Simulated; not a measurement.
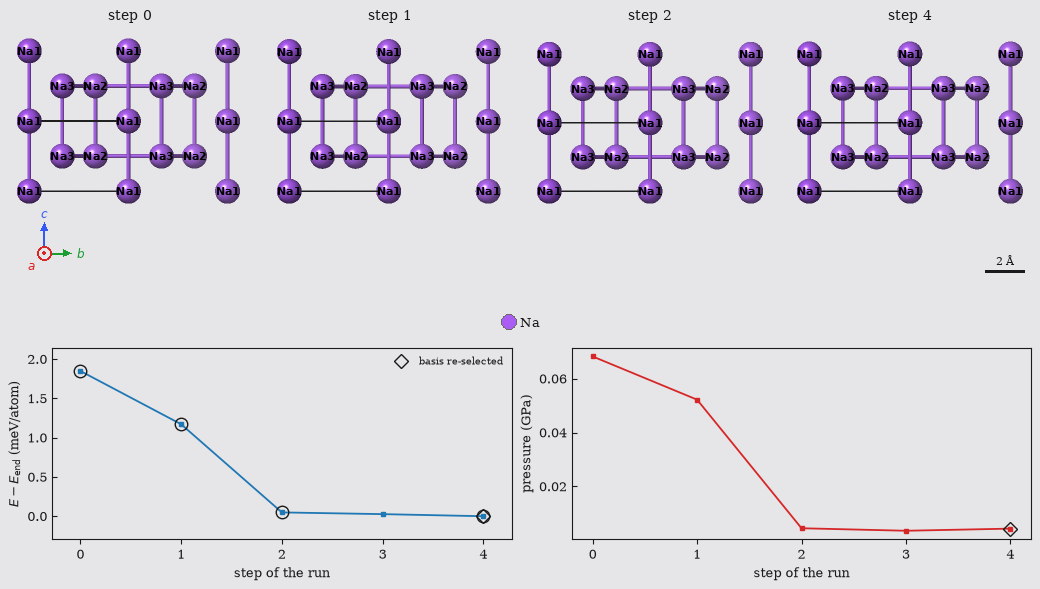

Frames of a relaxation of a crystal of Na (a generated structure, set up in P6/mmm), marked on the history of the run. Style: ball-and-stick. Shown: the cell of the calculation, repeated 1 × 2 × 2 with one cell outlined, along the a axis.

Phase: omega (AlB2-type).

Computed with DFT, r2SCAN, plane waves (500 eV) with PAW, scalar-relativistic. (plane-wave cutoff 500 eV; k-point mesh 6 × 6 × 9; occupations fermi dirac; smearing width 0.1 eV; no spin polarisation; cell and atoms relaxed; force threshold 0.01 eV/Å; at most 60 steps)

What happens along the run?

No atom moves by more than 0.005 Å relative to the cell. Cell: a = b 5.973 → 6.060 Å (+1.5 %), c 3.661 → 3.580 Å (−2.2 %). Volume +0.7 %. Among the contacts that change: Na1–Na1 3.661 → 3.580 Å, Na2–Na3 3.449 → 3.499 Å. The space group stays P6/mmm (No. 191). Over 3 accepted moves (4 points after the start) the energy falls by 1.8 meV per atom. All forces vanish by symmetry, so only the cell relaxes. Pressure: 0.07 GPa at the start and 0.00 GPa at the end. The SCF was repeated once at an unchanged geometry on a basis and grid sized afresh for the cell, which shifted the energy by less than 0.05 meV per atom at most. Cost: 57 s on 1 thread of Intel(R) Xeon(R) Platinum 8259CL CPU @ 2.50GHz (Skylake/Cascade Lake), on a shared host, peak memory 0.8 GiB. Energy changes below include the shifts from bases selected anew. From step 0 to 1: volume +0.2 %, energy −0.7 meV per atom. From step 1 to 2: volume +0.5 %, energy −1.1 meV per atom. From step 2 to 4: energy 0.0 meV per atom.
